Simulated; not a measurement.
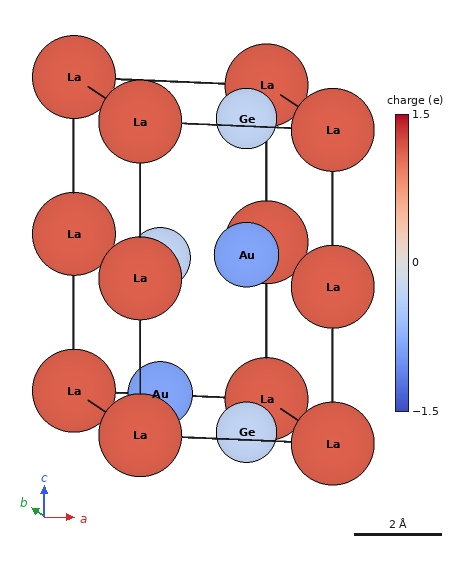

We look at a spheres-only model of the crystal slightly off an axis. The wireframe shows the simulation cell. The atoms of this LaGeAu cell are coloured by their Bader charge.

Results below were computed with DFT, PAW plane waves, r2SCAN; the settings were 500 eV cutoff, a 7×7×4 k-point grid, tetrahedron occupations, no spin polarisation.

> What charges do the elements carry?

Most positive: La; most negative: Au. Charges: about La +1.1 e; Ge -0.3 e; Au -0.8 e.

The model is a generated cell, made by putting these elements into a known structure type (the compound may or may not exist in this form); its atoms and cell weren't optimised. It went into a calculation with the program.

Cost: the run behind this (6 atoms in its input) took 1.9 min (wall time) on one thread (processor not recorded). The program was a development build.
